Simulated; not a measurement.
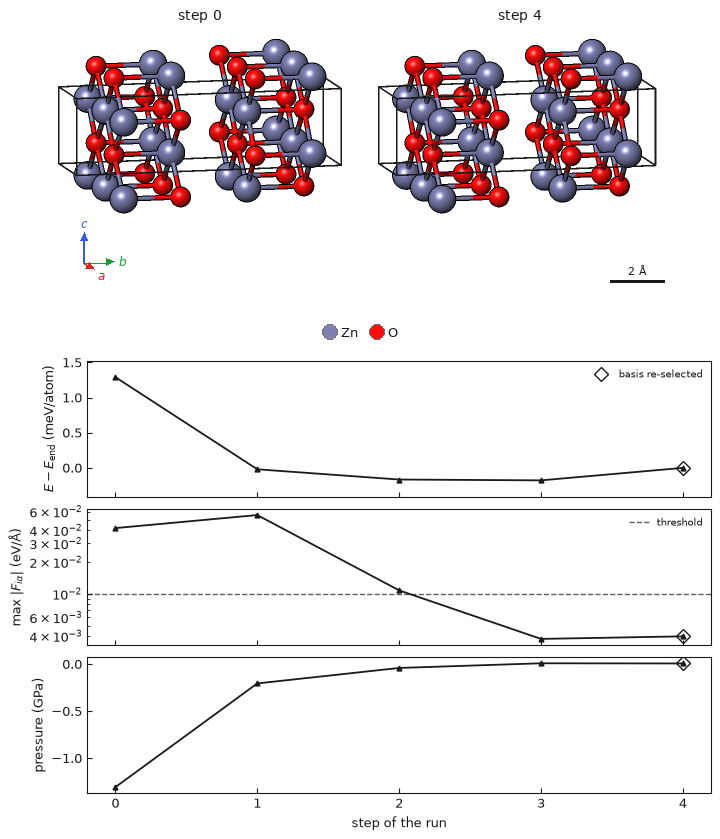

First and last geometry of a relaxation of a crystal of ZnO (built on the TlCl-63 type type), with the history of the run. Style: ball-and-stick. Shown: the conventional cell (2 times the calculation's cell), slightly off an axis. Lengths and directions refer to the drawn axes.

Method: DFT, r2SCAN+rVV10, plane waves, PAW.

Input file:
```yaml
crystal:
  lattice:
    - [1.4367567048, -5.111128521, 0.0]
    - [1.4367567048, 5.111128521, 0.0]
    - [0.0, 0.0, 2.9222914949]
  atoms:
    - { symbol: Zn, position: [0.3563136818, 0.6436863182, 0.75] }
    - { symbol: Zn, position: [0.6436863182, 0.3563136818, 0.25] }
    - { symbol: O, position: [0.859047627, 0.140952373, 0.25] }
    - { symbol: O, position: [0.140952373, 0.859047627, 0.75] }
kpoints:
  mp_grid: { grid: [8, 8, 8] }
hamiltonian:
  xc: r2scan
  dispersion: rvv10
scf:
  occupations: { method: fermi_dirac, width: 0.03 }
relax:
  f_tol: 0.01
  cell: {}
  max_steps: 120
```

Launched with:
```bash
dft run input.yaml --threads 2 --pin off --max-ram 2211MiB --backend cpu --events-out ev --progress --plain --runs-dir out
```

Q: What do the curves and the structures tell?

A: It converged. The energy falls by 1.3 meV per atom in 3 accepted moves (4 points after the start). Largest force component: 0.042 eV/Å at the start, 0.004 eV/Å at the end. Pressure: −1.31 GPa at the start and 0.01 GPa at the end. The SCF was repeated once at an unchanged geometry on a basis and grid sized afresh for the cell, which shifted the energy by 0.2 meV per atom at most. The largest moves relative to the cell, 0.026 Å, are those of Zn1 and Zn2. Zn1 goes along −b. By element the largest moves are Zn 0.026 Å, O 0.017 Å. The volume changes by −2.4 %, with a 2.874 → 2.862 Å (−0.4 %), b 10.222 → 10.006 Å (−2.1 %), c 2.922 → 2.924 Å (+0.1 %). The space group stays Cmcm (No. 63). Cost: 52 s on 2 threads of Arm Neoverse V1, on a shared host, peak memory 0.66 GiB.
